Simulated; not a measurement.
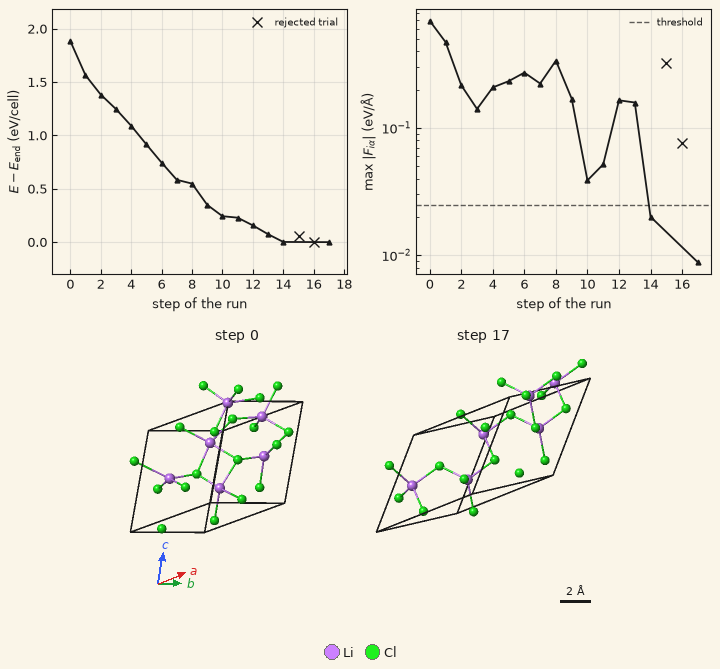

First and last geometry of a relaxation of solid LiCl (a generated structure, set up in P1) (coarse preliminary run), with the history of the run. A ball-and-stick model of the cell of the calculation, reduced to other axes, seen from a free direction. Lengths and directions refer to the drawn axes.

Computed with DFT PBE, scalar-relativistic, plane waves, PAW.

Input file:
```yaml
crystal:
  lattice:
    - [0.008743813, 0.0402471618, 6.1870829566]
    - [-4.3316442045, 4.6706979704, 3.1165752545]
    - [-4.4643476963, -4.7631543004, 3.0577215673]
  atoms:
    - { symbol: Li, position: [0.5070923156, -0.020604312, 0.0076049926] }
    - { symbol: Li, position: [0.0053453433, 0.0247932813, 1.0081846769] }
    - { symbol: Li, position: [0.3882810738, 0.7654275039, 0.493419157] }
    - { symbol: Li, position: [0.5989662039, 0.2478948354, 0.5156821496] }
    - { symbol: Li, position: [0.1421040824, 0.4793146288, 0.2288416633] }
    - { symbol: Li, position: [0.9051932573, 0.4941584752, 0.7402615935] }
    - { symbol: Cl, position: [0.7332577317, 0.5139637568, 0.5026150037] }
    - { symbol: Cl, position: [0.2478352818, 0.5005279036, 0.4983919994] }
    - { symbol: Cl, position: [0.1153892169, -0.0201648687, 0.2732711687] }
    - { symbol: Cl, position: [0.3720748233, -0.0108705291, 0.7420005074] }
    - { symbol: Cl, position: [0.8980298889, 0.7324114555, 0.9896941445] }
    - { symbol: Cl, position: [0.5864307811, 0.2931478694, 1.0000329433] }
basis:
  ecutwfc: 420
kpoints:
  mp_grid: { grid: [4, 4, 4] }
hamiltonian:
  xc: pbe
scf:
  occupations: { method: gaussian, width: 0.1 }
  lower_state_search: "off"
output:
  forces: true
  stress: true
  eigenvalues: true
relax:
  adjacent_minimum: "off"
  f_tol: 0.025
  max_steps: 60
  cell: { stress_tol: 0.25 }
```

Launched with:
```bash
dft run input.yaml --threads 1 --pin off --max-ram 2560MiB --backend cpu --events-out ev --progress --plain --runs-dir out
```

> Did the run converge, and what did it change?

The run was cut off at its time limit before the program reported convergence, but its last step already meets the force threshold: the largest component is 0.0088 eV/Å against 0.025 eV/Å. The pressure is within 0.01 GPa of its target. The atom that moves furthest relative to the cell is Li2 (1.46 Å along [3 1 −1]). By element the largest moves are Li 1.46 Å, Cl 1.41 Å. The volume changes by −2.3 %, with a 6.187 → 7.374 Å (+19.2 %), b 7.050 → 7.377 Å (+4.6 %), c 7.209 → 7.375 Å (+2.3 %), α 76.3° → 55.0°, β 65.2° → 55.1°, γ 64.4° → 55.1°. Near-neighbour distances that change, for instance: Li2–Cl8 4.587 → 2.384 Å, Li1–Cl7 4.567 → 2.384 Å, Li4–Cl10 2.754 → 4.604 Å, Li6–Cl12 2.852 → 4.608 Å. New near contacts form: Li1–Cl7 (4.57 → 2.38 Å), Li2–Cl8 (4.59 → 2.38 Å), Li3–Cl11 (3.63 → 2.39 Å), Li4–Cl12 (3.51 → 2.38 Å). Near contacts open: Li1–Cl11 (2.23 → 3.85 Å), Li2–Cl9 (2.23 → 3.85 Å), Li3–Cl7 (2.11 → 3.85 Å), Li4–Cl10 (2.75 → 4.60 Å). Bond angles that change, for instance: Cl7–Li5–Cl12 154.9° → 110.9°, Li1–Cl10–Li3 143.7° → 107.5°, Cl8–Li4–Cl9 142.0° → 107.9°. The space group (tolerance 0.01 Å) goes from P1 (No. 1) to Cmc2_1 (No. 36). The energy falls by 1.886 eV per cell of the calculation in 15 accepted moves (17 points after the start). The largest force component goes from 0.69 to 0.0088 eV/Å. Pressure: 1.98 GPa at the start and 0.00 GPa at the end. The line search rejected the trial steps at points 15, 16 of the run, counted from 0. The run took 9.7 min on 1 thread of Arm Neoverse V2, with other jobs on the host, peak memory 0.69 GiB.
